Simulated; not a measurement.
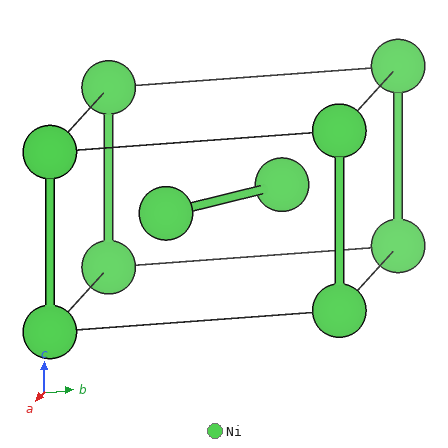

System: Ni, space group P6/mmm (No. 191). The picture shows the conventional cell.

The given structure:
```
CELL_PARAMETERS angstrom
3.99387 0.00000 0.00000
-1.99693 3.45879 0.00000
0.00000 0.00000 2.40275
ATOMIC_POSITIONS crystal
Ni 0.00000 0.00000 0.00000
Ni 0.33333 0.66667 0.50000
Ni 0.66667 0.33333 0.50000
```

Method: plane-wave DFT, scalar-relativistic PAW made under PBE with cores redone for the functional, no dispersion; the given relaxed cell is scaled uniformly, energy at zero smearing counts from the unscaled cell, pressure at the given Fermi-Dirac smearing is positive in compression. Level: PBE, no spin polarisation.

- wave cutoff: 420 eV
- smearing width: 0.1 eV
- k mesh: 12×12×17

V(given) is 11.06 Å³/atom.

Predict the energy change per atom and pressure against V/V(given). The V/V(given) takes the values 0.88, 0.92, 0.96, 1.00, 1.04, 1.08, 1.12.

A third-order Birch–Murnaghan fit gives V0 = 11.03 Å³/atom, B0 = 194 GPa and B′ = 4.9. The energy change per atom is 117 meV at V/V(given) 0.88 and 81 meV at 1.12; the lowest computed point is at V/V(given) 1.00 (0 meV). The pressure falls from 33.41 GPa at V/V(given) 0.88 to −16.45 GPa at 1.12, and changes sign near 1.00.

```
V/V(given)  energy change per atom (meV)  pressure (GPa)
      0.88                           117           33.41
      0.92                            47           19.56
      0.96                            10            8.63
      1.00                             0           -0.02
      1.04                            11           -6.84
      1.08                            40          -12.23
      1.12                            81          -16.45
```

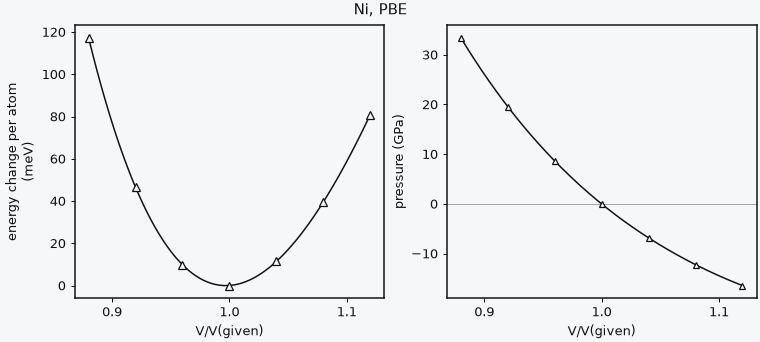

Keep in mind: held non-magnetic: a magnetic state may lie lower.

Time and hardware: 7 timed runs behind this (PBE equation of state; inputs of 3 atoms) took 9.9 to 14 s of wall time each (median 11 s), on one thread (processor not recorded). The program was a development build.
